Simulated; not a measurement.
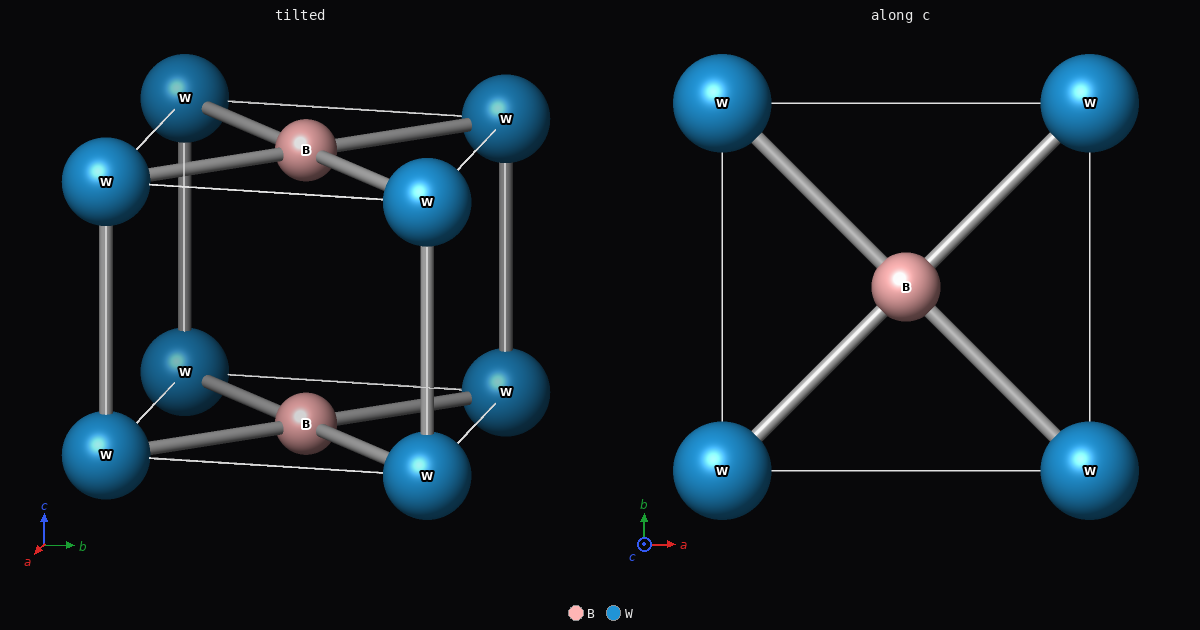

A ball-and-stick rendering, viewed slightly off an axis and along the c axis. The lines enclose the conventional unit cell; boundary atoms appear with their images. Cell: a = 3.13 Å, b = 3.13 Å, c = 2.68 Å, α = 90.00°, β = 90.00°, γ = 90.00°.

Origin of the cell: a random cell made by a generator, so it need not be a real form of the compound. Earlier steps of the study may have refined or changed the cell and positions. It was run through an electronic-structure code as a DFT input.

**Summary of the structure:**

Formula: BW. The lattice is primitive tetragonal and the space group P4/mmm (No. 123). Content of the cell: 1 B, 1 W (Z = 1). B is coordinated by four W in a square planar arrangement at about 2.2 Å. About every W there are four B and two W in a distorted octahedral arrangement (about 2.2 Å to B, 2.7 Å to W). Some metal-metal contacts may not be counted. The bonds build a three-dimensional framework.

The numbers come from DFT PBE, scalar-relativistic, plane waves, PAW, using plane-wave cutoff 420 eV, an 18×18×20 sampling of the Brillouin zone, Gaussian smearing of 0.1 eV, no spin polarisation.

**Metal or not?**

No gap: in this calculation bands cross the Fermi level.

**State the Bader charges by element.**

B -0.72 e; W +0.72 e.

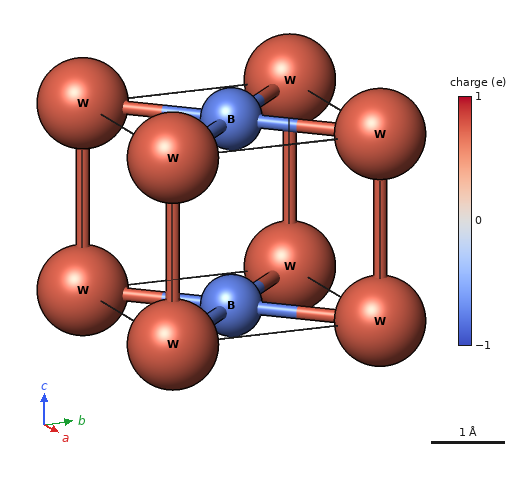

The atoms coloured by those charges. The run's cell of 2 atoms is drawn.

**Is the structure in equilibrium?**

Yes. All forces vanish to within 0.01 eV/Å. The pressure is 0.0 GPa, close to zero.

Timing: the PBE single point behind this (2 atoms in its input) took 64 s (wall time) on one thread of Intel Xeon Platinum 8259CL (Skylake/Cascade Lake), with a peak memory of 0.6 GiB. The command was `dft run input.yaml --threads 1 --pin off --max-ram 2560MiB --backend cpu --events-out ev --progress --plain --runs-dir out`. The host was shared with other jobs. The program was a development build.
